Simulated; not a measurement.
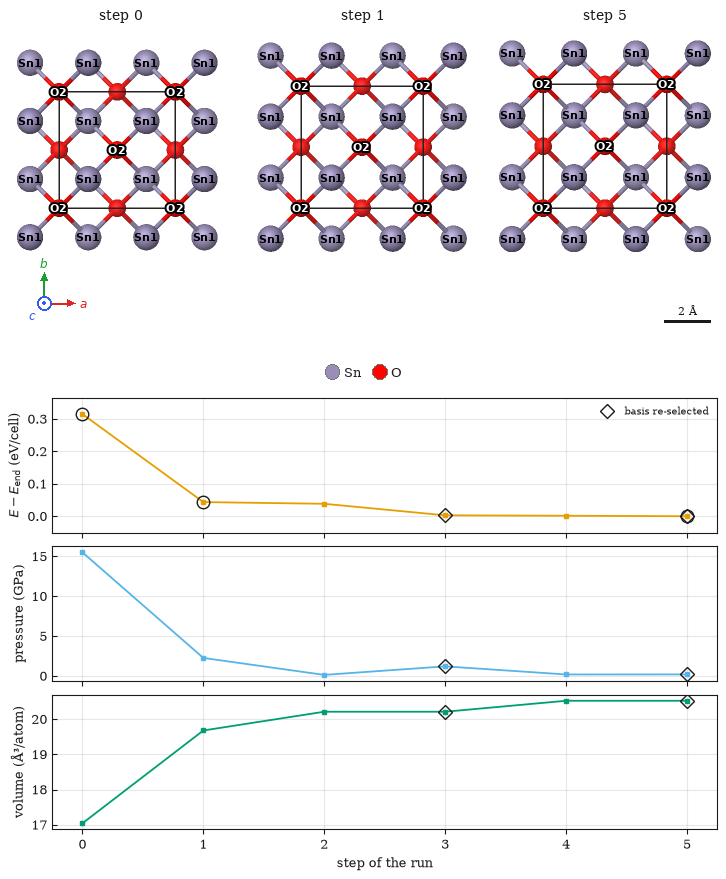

Frames of a relaxation of crystalline SnO (a generated structure, set up in F-43m) (coarse preliminary run), marked on the history of the run. Style: ball-and-stick. Shown: the conventional cell (4 times the calculation's cell), along the c axis. Lengths and directions refer to the drawn axes.

All numbers below come from DFT PBE, scalar-relativistic, plane waves, PAW.

Input file:
```yaml
crystal:
  lattice:
    - [0.0, 2.5733001, 2.5733001]
    - [2.5733001, 0.0, 2.5733001]
    - [2.5733001, 2.5733001, 0.0]
  atoms:
    - { symbol: Sn, position: [0.75, 0.75, 0.75] }
    - { symbol: O, position: [0.0, 0.0, 0.0] }
basis:
  ecutwfc: 420
kpoints:
  mp_grid: { grid: [6, 6, 6] }
hamiltonian:
  xc: pbe
scf:
  occupations: { method: gaussian, width: 0.1 }
  lower_state_search: "off"
output:
  forces: true
  stress: true
  eigenvalues: true
relax:
  adjacent_minimum: "off"
  f_tol: 0.04
  max_steps: 70
  cell: { stress_tol: 0.4 }
```

Run as
```bash
dft run input.yaml --threads 1 --pin off --max-ram 2048MiB --backend cpu --events-out ev --progress --plain --runs-dir out
```

> Describe the path.

The atoms keep their places relative to the cell (all moves are under 0.005 Å). The drawn cell changes as follows: a = b = c 5.147 → 5.476 Å (+6.4 %); the volume changes by +20.4 %. Among the contacts that change: Sn1–O2 2.229 → 2.371 Å. The space group stays F-43m (No. 216). After 3 accepted moves (5 points after the start) the energy has fallen by 0.315 eV per cell of the calculation. All forces vanish by symmetry, so only the cell relaxes. Pressure: 15.50 GPa at the start and 0.20 GPa at the end. At 2 points the geometry stayed and the basis and grid were re-selected for the new cell (energy shift of 35.6 meV per cell of the calculation at most each time). The run took 6 s on 1 thread of Arm Neoverse V2, with other jobs on the host, peak memory 0.29 GiB. Energy changes below include the shifts from bases selected anew. From step 0 to 1: volume +15.5 %, energy −0.271 eV per cell of the calculation. From step 1 to 5: volume +4.3 %, energy −43.6 meV per cell of the calculation.

```csv
step,"E − E(0), meV/atom","pressure, GPa","volume, Å³/atom",note
0,0.00,15.50,17.040,
1,-135.68,2.26,19.678,
2,-138.29,0.13,20.211,
3,-156.07,1.20,20.211,"same geometry, new basis"
4,-156.71,0.19,20.523,
5,-157.48,0.20,20.523,"same geometry, new basis"
```
